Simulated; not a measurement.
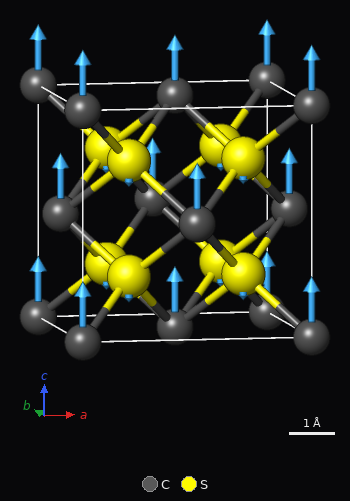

The lowest optical mode of a crystal of CS2 (a generated structure) at a fixed volume, space group Fm-3m (No. 225), at the zone centre. The blue arrows are the displacements of the atoms (eigenvector over the root of the mass), of arbitrary overall length and sign. The picture is a ball-and-stick view of the conventional cell (4 times the calculation's cell), seen slightly off an axis. Lengths and directions refer to the drawn axes.

Method: DFT LDA, scalar-relativistic, plane waves, PAW. Settings: plane-wave cutoff 420 eV; k-point mesh 14 × 14 × 14; occupations fermi dirac; smearing width 0.15 eV; no spin polarisation.

The frequencies depend somewhat on the k-mesh and the smearing.

Question: Is the structure stable against all modes at this point?

Answer: No. This is the T₁u mode (triply degenerate; one member of the set is drawn) at 427i cm⁻¹, the lowest optical level, infrared-active by symmetry. The C sublattice moves against the S sublattice, along c; the kinetic energy is shared as C 84 %, S 16 %. The crystal is a metal, so free carriers screen the infrared response. The frequency is imaginary, so the structure is unstable against this distortion. Freezing in the drawn pattern lowers the space group from Fm-3m to I4mm (No. 107).

Cost: the LDA phonon run behind this took 34 s (wall time) on one thread (processor not recorded). Command: `dft run input.yaml --threads 1 --pin off --max-ram 1228MiB --backend cpu --events-out ev --progress --plain --runs-dir out`. The program was a development build.
